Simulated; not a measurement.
System: Te$_{2}$Mo.

Input file:

```
crystal:
  lattice:
    - [3.4700314887, 0.0, 0.0]
    - [0.0, 6.3315785234, 0.0]
    - [0.0, 0.0, 13.2755757828]
  atoms:
    - { symbol: Mo, position: [0.0, 0.6046469657, 0.4987231295] }
    - { symbol: Mo, position: [0.5, 0.3953530343, 0.9987231295] }
    - { symbol: Mo, position: [0.0, 0.0331176915, 0.0133519761] }
    - { symbol: Mo, position: [0.5, 0.9668823085, 0.5133519761] }
    - { symbol: Te, position: [0.0, 0.8602227053, 0.6611848782] }
    - { symbol: Te, position: [0.5, 0.1397772947, 0.1611848782] }
    - { symbol: Te, position: [0.0, 0.6427067186, 0.1126540882] }
    - { symbol: Te, position: [0.5, 0.3572932814, 0.6126540882] }
    - { symbol: Te, position: [0.0, 0.2928197524, 0.8510049598] }
    - { symbol: Te, position: [0.5, 0.7071802476, 0.3510049598] }
    - { symbol: Te, position: [0.0, 0.2145244511, 0.3989019682] }
    - { symbol: Te, position: [0.5, 0.7854755489, 0.8989019682] }
basis:
  ecutwfc: 420
kpoints:
  mp_grid: { grid: [10, 6, 4] }
  band_path:
    path:
      - [[0.0, 0.0, 0.0], [0.5, 0.0, 0.0], [0.5, 0.5, 0.0], [0.0, 0.5, 0.0], [0.0, 0.0, 0.0], [0.0, 0.0, 0.5], [0.5, 0.0, 0.5], [0.5, 0.5, 0.5], [0.0, 0.5, 0.5], [0.0, 0.0, 0.5]]
      - [[0.5, 0.0, 0.0], [0.5, 0.0, 0.5]]
      - [[0.0, 0.5, 0.0], [0.0, 0.5, 0.5]]
      - [[0.5, 0.5, 0.0], [0.5, 0.5, 0.5]]
    npoints: 10
hamiltonian:
  xc: pbe
  dispersion: d3bj
scf:
  occupations: { method: gaussian, width: 0.1 }
output:
  forces: true
  stress: true
  eigenvalues: true
  populations: true
  dos: { projected: true, de: 0.02 }
  bader: false
  write_density: true
  write_potential: true
  elf: true
  volumetric_format: npy
magnetization:
  noncollinear: true
  spin_orbit: true
```

Command:

```sh
dft run input.yaml --threads 8 --pin off --max-ram 22528MiB --backend cpu --events-out ev --progress --plain --runs-dir out
```

Below, planes, directions and counts refer to the conventional cell (a = 3.47 Å, b = 6.33 Å, c = 13.28 Å, α = 90.00°, β = 90.00°, γ = 90.00°).

Space group Pmn2₁.

All numbers below come from an electronic-structure code, DFT PBE+D3(BJ), spin-orbit coupling, plane waves, PAW.

Predict the valence pseudo-density and electron localisation function between the atoms.

Te–Mo (2.70 Å): the density is about 0.44 e/Å³ at the midpoint; the ELF is about 0.45 at the midpoint.
Te–Mo (2.80 Å): ρ at the midpoint is about 0.41 e/Å³; the ELF peaks at about 0.70 between the atoms.

Does the calculation give a band gap?

It has no gap at the Fermi level in this calculation; for some compounds with open d or f shells that is a failure of the functional, or of the magnetic order tried, and not a property.

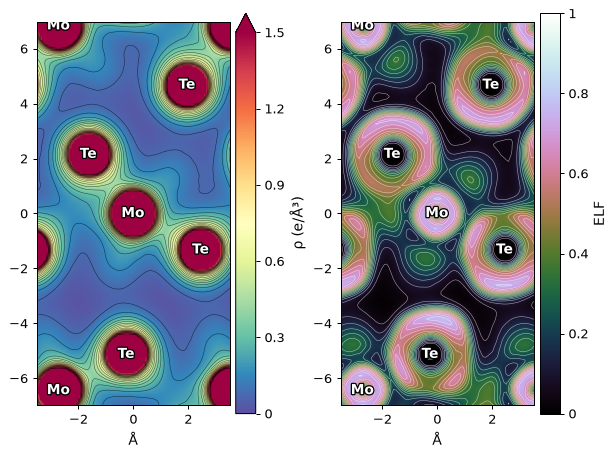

Computed valence pseudo-density and electron localisation function on the (100) plane of the conventional cell, in this order. 

Cost: the PBE+D3(BJ) single point with spin-orbit coupling behind this (12 atoms in its input) needed 30 min (wall time) on 8 threads of Arm Neoverse N1, with a peak memory of 14 GiB. The host was shared, and the program was a development build.
